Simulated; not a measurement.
System: zincblende AlN, space group F-43m (No. 216), 2 atoms in the primitive cell, relaxed with r2SCAN; unstrained, cubic a = 4.370 Å. The cell is sheared in the xy plane (engineering strain), and the atoms are relaxed again with r2SCAN. Points keep the names of the unstrained cell; those that the strain makes unlike carry their directions on the cubic axes x, y, z. r2SCAN, built-in PAW set, no spin polarisation, no spin-orbit coupling, 10×10×10 k mesh, 500 eV cutoff.

At 0 % the lowest conduction levels at the points plotted lie 3.94 eV (X [001]), 3.94 eV (X [100]/[010]), 4.84 eV (Γ), 8.18 eV (L [11−1]/[111]) and 8.18 eV (L [1−1−1]/[1−11]) above the valence top at Γ.

Q: How does each level move from −1.5 % to +1.54 %?

A: X [001] goes from 3.87 through a maximum of 3.94 eV near 0 % to 3.87 eV, X [100]/[010] goes from 3.87 through a maximum of 3.94 eV near 0 % to 3.87 eV, Γ goes from 4.77 through a maximum of 4.84 eV near 0 % to 4.77 eV, L [11−1]/[111] rises by 0.13 eV and L [1−1−1]/[1−11] falls by 0.13 eV. Unstrained, the L points are equivalent. At +1.54 % the lowest conduction level is 8.05 eV at L [1−1−1]/[1−11] and 8.18 eV at L [11−1]/[111] above the valence top, a splitting of 0.13 eV, or 85 meV for each 1 % of strain on average.

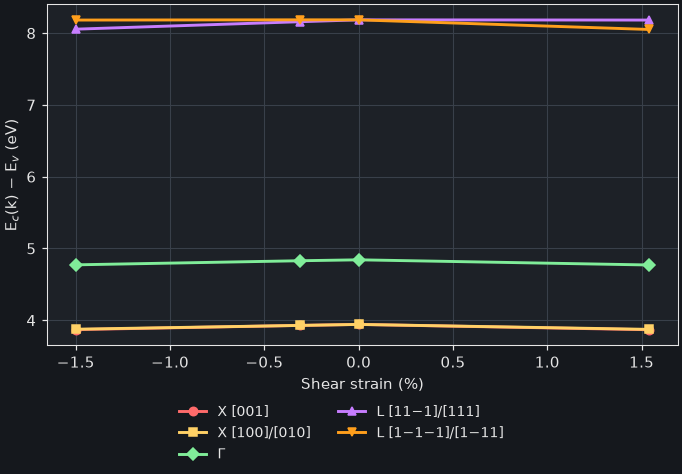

Lowest conduction level at each named k point, counted from the valence-band top at Γ.

| strain | X [001] (eV) | X [100]/[010] (eV) | Γ (eV) | L [11−1]/[111] (eV) | L [1−1−1]/[1−11] (eV) |
| --- | --- | --- | --- | --- | --- |
| −1.5 % | 3.87 | 3.87 | 4.77 | 8.05 | 8.18 |
| −0.31 % | 3.93 | 3.93 | 4.83 | 8.16 | 8.18 |
| 0 % | 3.94 | 3.94 | 4.84 | 8.18 | 8.18 |
| +1.54 % | 3.87 | 3.87 | 4.77 | 8.18 | 8.05 |

The strain splits the threefold valence top at Γ, and levels count from its highest part. The PAW data sets were made with another functional. LDA, GGA and most meta-GGA functionals understate gaps. The usual form of AlN is wurtzite.

Time and hardware: 4 timed runs behind this (r2SCAN single point; inputs of 2 atoms) needed 1.6 to 4 s of wall time each, on 2 to 4 threads (processor not recorded). Launch command of the longest: `dft run input.yaml --threads 2 --pin off --max-ram 2211MiB --backend cpu --events-out ev --progress --plain --runs-dir out`. The program was a development build.
